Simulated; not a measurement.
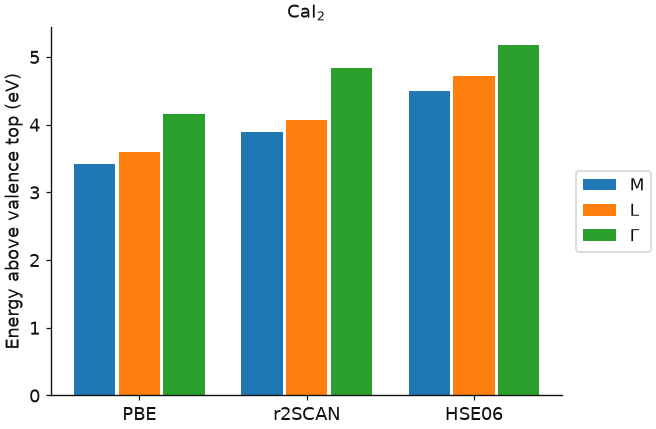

Lowest conduction level at each named k point, counted from the valence-band top at Γ, by several methods on one cell of CdI2-type CaI₂, space group P-3m1 (No. 164), 3 atoms in the cell, relaxed with r2SCAN+rVV10, then under −1 % uniaxial z strain; a = 4.468 Å, c = 6.903 Å (hexagonal axes). All runs are without spin-orbit coupling and carry no moments. Points keep the names that they have in the unstrained cell. The names follow the standardised cell of this lattice; in reduced coordinates of the cell that was run, M is (0.5, 0, 0) and L is (0.5, 0, 0.5).

Q: Does HSE06 shift these levels rigidly from PBE?

A: The shifts are +1.08 eV at M, +1.13 eV at L and +1.02 eV at Γ, and at points that aren't plotted +1.19 eV (A), +1.20 eV (K) and +1.28 eV (H): over the named points that both runs hold, a spread of 0.26 eV on a mean of 1.15 eV, so one shift describes them only roughly.

Q: How do the methods rank at M?

A: From low to high: PBE 3.42, r2SCAN 3.89, HSE06 4.50 eV.

Q: Do the methods agree on which of these conduction levels is lowest?

A: Yes: all put it at M.

```csv
method,program,M (eV),L (eV),Γ (eV)
PBE,unnamed code,3.42,3.59,4.16
r2SCAN,unnamed code,3.89,4.07,4.83
HSE06,unnamed code,4.50,4.72,5.18
```

Settings. PBE: built-in PAW set, 6×6×4 k mesh, 420 eV cutoff, Fermi-Dirac smearing of 0.02 eV. r2SCAN: built-in PAW set, 6×6×4 k mesh, 500 eV cutoff, fixed occupations. HSE06: built-in PAW set, 6×6×4 k mesh, 420 eV cutoff, fixed occupations.

Spin-orbit coupling is left out, which matters for I. The cell was built by a generator and needn't be a form met in nature. LDA, GGA and most meta-GGA functionals understate gaps. r2SCAN and HSE06: the PAW data sets were made with another functional. The names follow the standardised cell of this lattice; in reduced coordinates of the cell that was run, A is (0, 0, 0.5), K is (0.333, 0.333, 0) and H is (0.333, 0.333, 0.5).

Wall-clock times with 3 atoms in the input: PBE single point, 1.8 s; r2SCAN single point, 3.6 s; HSE06 single point, 89 s. They ran on 4 threads of Arm Neoverse V2. Launch command: `dft run input.yaml --threads 4 --pin off --max-ram 4608MiB --backend cpu --events-out ev --progress --plain --runs-dir out`. Each time covers all that its run computed. The hosts were shared with other jobs. The program was a development build.
